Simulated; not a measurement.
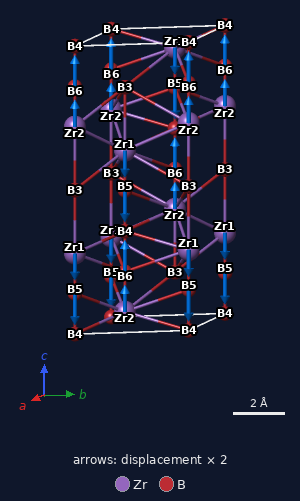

This is a relaxation of crystalline ZrB2 (a generated structure, set up in R-3m) (coarse preliminary run). The starting structure is drawn; blue arrows show the displacements (the part carried along by the change of the cell is left out), 2 times their true length.

The picture is a ball-and-stick view of the conventional cell (3 times the calculation's cell), seen slightly off an axis. Lengths and directions refer to the drawn axes.

Method: DFT PBE, scalar-relativistic, plane waves, PAW.

The input:
```yaml
crystal:
  lattice:
    - [2.32069526, 1.33985404, 3.88102296]
    - [-2.32069526, 1.33985404, 3.88102296]
    - [0.0, -2.67970807, 3.88102296]
  atoms:
    - { symbol: Zr, position: [0.2795883, 0.2795883, 0.2795883] }
    - { symbol: Zr, position: [0.7204117, 0.7204117, 0.7204117] }
    - { symbol: B, position: [0.5, 0.5, 0.5] }
    - { symbol: B, position: [0.0, 0.0, 0.0] }
    - { symbol: B, position: [0.14097313, 0.14097313, 0.14097313] }
    - { symbol: B, position: [0.85902687, 0.85902687, 0.85902687] }
basis:
  ecutwfc: 420
kpoints:
  mp_grid: { grid: [6, 6, 6] }
hamiltonian:
  xc: pbe
scf:
  occupations: { method: gaussian, width: 0.1 }
  lower_state_search: "off"
output:
  forces: true
  stress: true
  eigenvalues: true
relax:
  adjacent_minimum: "off"
  f_tol: 0.04
  max_steps: 70
  cell: { stress_tol: 0.4 }
```

Command:
```bash
dft run input.yaml --threads 1 --pin off --max-ram 2560MiB --backend cpu --events-out ev --progress --plain --runs-dir out
```

Question: What did the optimiser do to the structure, and how much energy did it gain?

Answer: The energy falls by 2183 meV per atom in 11 accepted moves (13 points after the start). Largest force component: 20 eV/Å at the start, 0.0086 eV/Å at the end. The pressure goes from 33.25 to 0.02 GPa. At 2 points the geometry stayed and the basis and grid were re-selected for the new cell (energy shift of 31.4 meV per atom at most each time). The largest moves relative to the cell, 0.65 Å, are those of B5 and B6. B5 goes along −c. Largest moves by element: B 0.65 Å, Zr 0.55 Å. The drawn cell changes as follows: a = b 4.641 → 3.979 Å (−14.3 %), c 11.643 → 16.087 Å (+38.2 %); the volume changes by +1.5 %. Near-neighbour distances that change, for instance: Zr1–B3 2.566 → 4.099 Å, Zr1–B5 1.614 → 2.326 Å, Zr1–Zr2 2.958 → 3.649 Å, Zr1–B6 2.866 → 2.306 Å. Bonds break: Zr1–B3 (2.57 → 4.10 Å), Zr2–B3 (2.57 → 4.10 Å). Among the angles between lasting bonds that change: Zr1–B6–Zr2 110.8° → 95.0°, Zr1–B6–B4 69.2° → 85.0°, Zr1–B6–Zr1 108.2° → 119.2°. The space group stays R-3m (No. 166).

Run time: the PBE cell relaxation behind this (6 atoms in its input) needed 16 s of wall time on one thread of AMD EPYC 9R45 (Zen 5), with a peak memory of 0.47 GiB. The host was shared with other jobs. The program was a development build.
